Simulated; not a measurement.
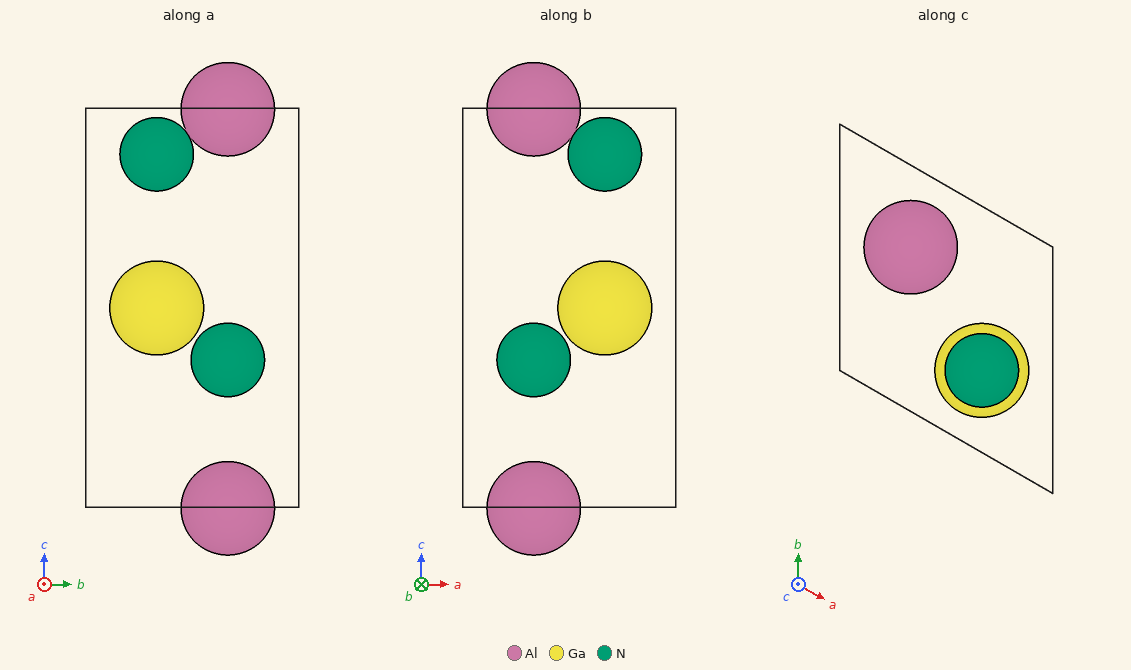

Spheres-only model, viewed along the a axis, along the b axis and along the c axis. Atoms at the boundary of the conventional unit cell (the box) are drawn once for each face, edge or corner they touch.

Lattice parameters: a = 3.1434 Å, b = 3.1434 Å, c = 5.0930 Å, α = 90.000°, β = 90.000°, γ = 120.000°.

**Put the structure into a CIF with its space group and independent sites, with free fractional coordinates to two decimals.**

```cif
data_structure
_symmetry_space_group_name_H-M 'P 3 m 1'
_symmetry_Int_Tables_number 156
_cell_length_a 3.1434
_cell_length_b 3.1434
_cell_length_c 5.0930
_cell_angle_alpha 90.000
_cell_angle_beta 90.000
_cell_angle_gamma 120.000
_cell_volume 43.58
loop_
_atom_site_label
_atom_site_type_symbol
_atom_site_symmetry_multiplicity
_atom_site_Wyckoff_symbol
_atom_site_fract_x
_atom_site_fract_y
_atom_site_fract_z
_atom_site_occupancy
Al1 Al 1 b 0.3333 0.6667 0.00 1
Ga1 Ga 1 c 0.6667 0.3333 0.50 1
N1 N 1 b 0.3333 0.6667 0.37 1
N2 N 1 c 0.6667 0.3333 0.88 1
```

Its origin is a structure type filled with these elements by a generator (whether the compound takes this form wasn't checked). Earlier steps of the study, as a rule a relaxation of our own, may have changed the cell and positions, so they can lie some per cent off the listed ones. The program was used for an electronic-structure calculation on it.

Cost: the run behind this (4 atoms in its input) took 42 s of wall time on one NVIDIA H100 GPU, with 2 threads of AMD EPYC 7R13 (Zen 3). The host was shared with other jobs. The program was a development build.
